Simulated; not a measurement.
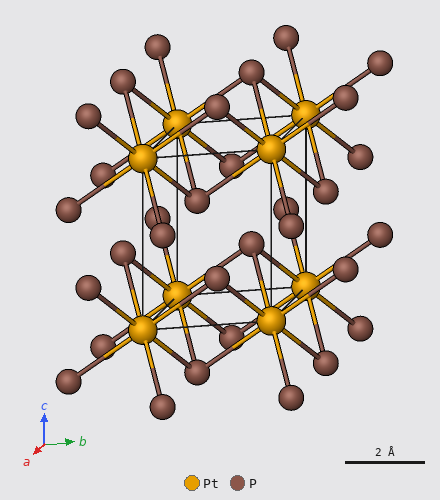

A ball-and-stick rendering, viewed slightly off an axis. The parallelepiped is the conventional unit cell. Atoms just outside the outline that bond to atoms inside are added.

P2Pt, space group P-3m1 (No. 164), a = 3.401 Å, b = 3.401 Å, c = 4.552 Å, α = 90.00°, β = 90.00°, γ = 120.00°. Starting structure: a structure type filled with these elements by a generator (whether the compound takes this form wasn't checked). Earlier steps of the study, as a rule a relaxation of our own, may have changed the cell and positions, so they can lie some per cent off the listed ones. It went into a calculation with the program.

This one geometry was computed with an electronic-structure code (DFT, plane waves, PAW) at five levels of theory: LDA, PBE with spin-orbit coupling, r2SCAN, PBE and PBEsol.

Which level gives the highest pressure at this volume, and what does that say about its equilibrium volume?

Answer. Highest: PBE with spin-orbit coupling (-0.2 GPa) and PBE (0.0 GPa), which points to the largest equilibrium volume. Lowest, with the smallest volume: LDA (-8.1 GPa). Levels within 0.5 GPa of each other can't be told apart.

How does the band gap change with the level of theory?

Answer. All levels give a metal.

Collect the results in a table.

Answer.
| level | cutoff (eV) | k-mesh of the run's cell | gap (eV) | pressure (GPa) |
| --- | --- | --- | --- | --- |
| LDA | 420 | 12×12×8 | metal | -8.1 |
| PBE with spin-orbit coupling | 420 | 12×12×8 | metal | -0.2 |
| r2SCAN | 500 | 12×12×8 | metal | -2.4 |
| PBE | 420 | 12×12×8 | metal | 0.0 |
| PBEsol | 420 | 12×12×8 | metal | -5.6 |

Gaps are taken on the k-mesh, the band path or extra points of each run.

Wall-clock times with 3 atoms in the input: LDA single point, 2.9 s; PBEsol single point, 3.1 s; r2SCAN single point, 10 s; PBE single point, 22 s; PBE single point with spin-orbit coupling, 26 s. They ran on 2 threads of Arm Neoverse V2. Launch command: `dft run input.yaml --threads 2 --pin off --max-ram 2662MiB --backend cpu --events-out ev --progress --plain --runs-dir out`. The times give a sense of scale, and aren't a controlled comparison. The hosts were shared, so the times are rough. The program was a development build.
